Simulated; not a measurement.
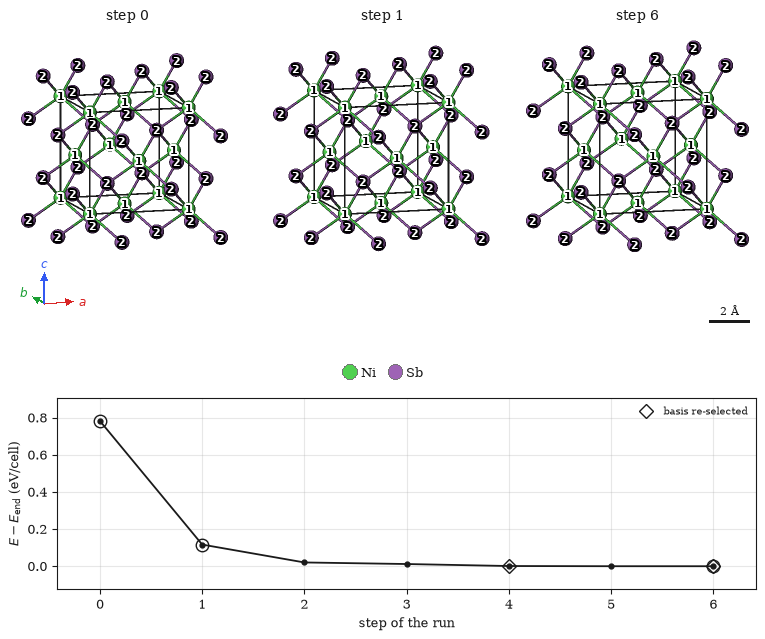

Frames of a relaxation of crystalline NiSb (built on the zinc blende_216 type) (coarse preliminary run), marked on the history of the run. A ball-and-stick model of the conventional cell (4 times the calculation's cell), seen slightly off an axis. Lengths and directions refer to the drawn axes.

Case: zinc blende type (F-43m, No. 216).

Method: DFT PBE, scalar-relativistic, plane waves, PAW. (plane-wave cutoff 420 eV; k-point mesh 6 × 6 × 6; occupations gaussian; smearing width 0.1 eV; no spin polarisation; cell and atoms relaxed; force threshold 0.04 eV/Å; at most 70 steps)

Question: Describe the path.

Answer: The atoms keep their places relative to the cell (all moves are under 0.005 Å). The drawn cell changes as follows: a = b = c 5.268 → 5.707 Å (+8.3 %); the volume changes by +27.1 %. Among the contacts that change: Ni1–Sb2 2.281 → 2.471 Å. The space group stays F-43m (No. 216). After 4 accepted moves (6 points after the start) the energy has fallen by 0.782 eV per cell of the calculation. All forces vanish by symmetry, so only the cell relaxes. Pressure: 31.61 GPa at the start and 0.09 GPa at the end. At 2 points the geometry stayed and the basis and grid were re-selected for the new cell (energy shift of 10.8 meV per cell of the calculation at most each time). Energy changes below include the shifts from bases selected anew. From step 0 to 1: volume +15.3 %, energy −0.666 eV per cell of the calculation. From step 1 to 6: volume +10.2 %, energy −0.117 eV per cell of the calculation.

```json
{"step": "0", "E − E(0), meV/atom": "0.00", "pressure, GPa": "31.61", "volume, Å³/atom": "18.276", "note": ""}
{"step": "1", "E − E(0), meV/atom": "-332.80", "pressure, GPa": "9.12", "volume, Å³/atom": "21.082", "note": ""}
{"step": "2", "E − E(0), meV/atom": "-380.95", "pressure, GPa": "2.39", "volume, Å³/atom": "22.478", "note": ""}
{"step": "3", "E − E(0), meV/atom": "-385.18", "pressure, GPa": "0.26", "volume, Å³/atom": "23.019", "note": ""}
{"step": "4", "E − E(0), meV/atom": "-390.56", "pressure, GPa": "0.78", "volume, Å³/atom": "23.019", "note": "same geometry, new basis"}
{"step": "5", "E − E(0), meV/atom": "-391.08", "pressure, GPa": "0.09", "volume, Å³/atom": "23.231", "note": ""}
{"step": "6", "E − E(0), meV/atom": "-391.12", "pressure, GPa": "0.09", "volume, Å³/atom": "23.231", "note": "same geometry, new basis"}
```

The PBE cell relaxation behind this (2 atoms in its input) took 16 s of wall time on one thread of Intel Xeon Platinum 8375C (Ice Lake), with a peak memory of 0.39 GiB. The command was `dft run input.yaml --threads 1 --pin off --max-ram 2560MiB --backend cpu --events-out ev --progress --plain --runs-dir out`. The host was shared, so the time is rough. The program was a development build.
